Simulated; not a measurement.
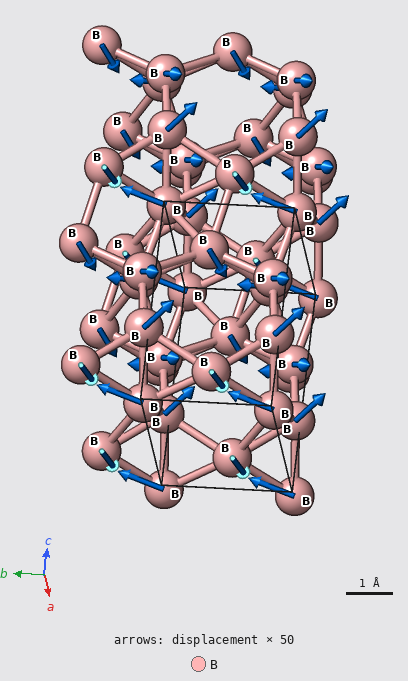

This is a relaxation of crystalline B (a generated structure, set up in Cm) (coarse preliminary run). The starting structure is drawn; blue arrows show the displacements (the part carried along by the change of the cell is left out), 50 times their true length.

Style: ball-and-stick. Shown: the cell of the calculation, repeated 2 × 2 × 2 with one cell outlined, from a free direction.

Theory: DFT PBE, scalar-relativistic, plane waves, PAW.

The input:
```yaml
crystal:
  lattice:
    - [1.7742566044, -2.2875677031, 0.0]
    - [1.7742566044, 2.2875677031, 0.0]
    - [-0.8418267587, 0.0, 5.2971667853]
  atoms:
    - { symbol: B, position: [0.6770275263, 0.2812468988, 0.8877940855] }
    - { symbol: B, position: [0.5092227306, 0.0978187788, 0.1978093428] }
    - { symbol: B, position: [0.2812468988, 0.6770275263, 0.8877940855] }
    - { symbol: B, position: [0.0506051855, 0.0506051855, 0.3807812897] }
    - { symbol: B, position: [0.1339550871, 0.1339550871, 0.6980257838] }
    - { symbol: B, position: [0.0978187788, 0.5092227306, 0.1978093428] }
basis:
  ecutwfc: 420
kpoints:
  mp_grid: { grid: [6, 6, 4] }
hamiltonian:
  xc: pbe
scf:
  occupations: { method: gaussian, width: 0.1 }
  lower_state_search: "off"
output:
  forces: true
  stress: true
  eigenvalues: true
relax:
  adjacent_minimum: "off"
  f_tol: 0.04
  max_steps: 70
  cell: { stress_tol: 0.4 }
```

Launched with:
```bash
dft run input.yaml --threads 1 --pin off --max-ram 2560MiB --backend cpu --events-out ev --progress --plain --runs-dir out
```

Describe the change and its energy.

Over 4 accepted moves (5 points after the start) the energy falls by 3.1 meV per atom. Largest force component: 0.07 eV/Å at the start, 0.015 eV/Å at the end. Pressure: −0.18 GPa at the start and 0.00 GPa at the end. The SCF was repeated once at an unchanged geometry on a basis and grid sized afresh for the cell, which shifted the energy by less than 0.05 meV per atom at most. The largest moves relative to the cell, 0.022 Å, are those of B2 and B6. B6 goes roughly along [3 0 1]. The volume changes by −0.3 %, with a = b 2.895 → 2.902 Å (+0.2 %), c 5.364 → 5.365 Å (0.0 %), α 95.5° → 95.3°, β 95.5° → 95.3°, γ 104.4° → 106.3°. Some distances before and after: B2–B6 1.820 → 1.798 Å, B1–B3 1.837 → 1.815 Å, B1–B5 1.850 → 1.868 Å, B1–B6 1.919 → 1.935 Å. Among the angles between lasting bonds that change: B2–B4–B6 96.2° → 99.0°, B1–B5–B3 96.7° → 98.7°. The space group stays Cm (No. 8). Cost: 21 s on 1 thread of Arm Neoverse V1 (shared host), peak memory 0.31 GiB.
